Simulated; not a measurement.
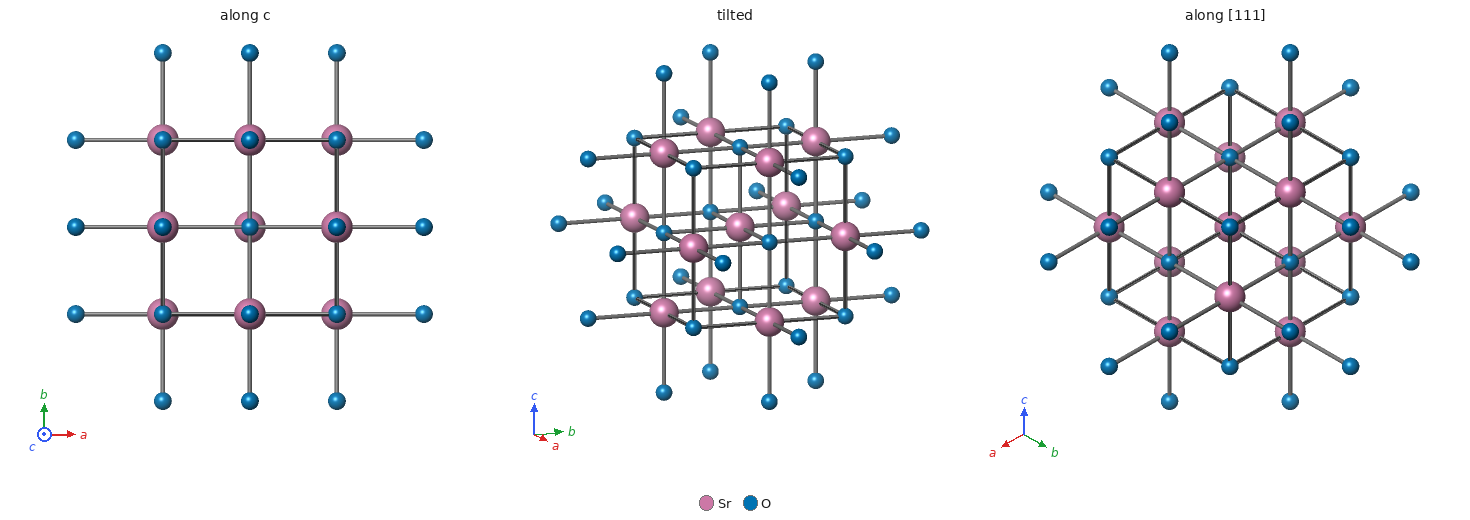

A ball-and-stick rendering, viewed along the c axis, slightly off an axis and along [111]. The box is the conventional unit cell; atoms on or close to its faces, edges and corners are drawn wherever they repeat. A few atoms beyond the faces are included.

Treated as bonds: O–Sr up to 3.27 Å (cut-off distances).

The composition is SrO.

**To which structure type does it belong?**

Rock salt (NaCl type).

**How many neighbours does Sr have, and of what kind?**

Six O in an octahedral arrangement.

**Is the bonded network molecular, chain-like, layered or three-dimensional?**

The bonds build a three-dimensional framework.

The cell started as a structure type known for this compound. The cell was then set to another volume. It was run through an electronic-structure code as a DFT input.

The PBE single point behind this (2 atoms in its input) took 1.1 s of wall time on 2 threads of Arm Neoverse V1, with a peak memory of 0.29 GiB. The host was shared with other jobs. The program was a development build.
